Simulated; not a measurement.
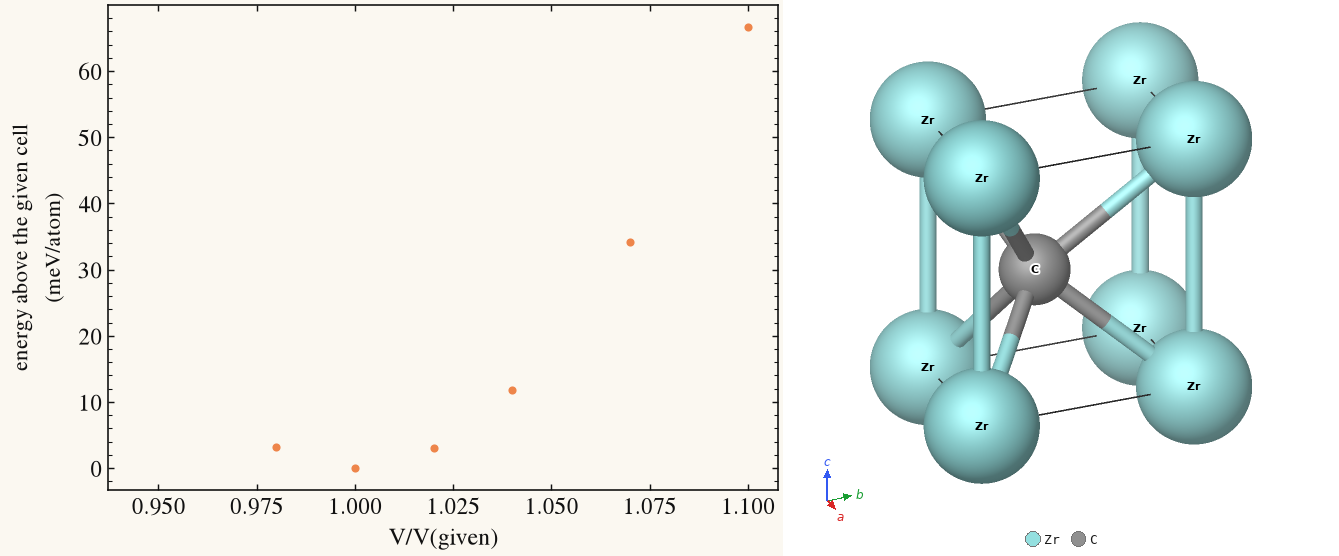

Plotted: energy above the given cell against V/V(given) for ZrC, space group P-6m2 (No. 187) (cell built by us, not taken from a database). The conventional cell is drawn beside the plot.

Cell as given: a = 3.270 Å, b = 3.270 Å, c = 2.940 Å, α = 90.00°, β = 90.00°, γ = 120.00°; 2 atoms.

Method: plane-wave density functional theory, PAW datasets, Gaussian smearing 0.05 eV: equation of state, the given cell scaled in volume with shape and atoms relaxed at each volume (as far as symmetry leaves them free); third-order Birch-Murnaghan fit. Level: PBE, no spin polarisation.

PAW set soft_2; wave cutoff 420 eV; k mesh 12×12×12.

V(given) is 13.61 Å³/atom.

The points at V/V(given) 0.945 and 0.960 are left out of the plot. What values does the calculation give there?

```csv
V/V(given),energy above the given cell (meV/atom)
0.945,25.94
0.960,13.37
```

Wall-clock times with 2 atoms in the input, where recorded: PBE fixed-volume relaxation (7 runs), 17 to 20 s each; PBE single point, 27 s. They ran on 2 threads of Arm Neoverse N1. This isn't a like-for-like benchmark. The hosts were shared, so the times are rough. The program was a development build.
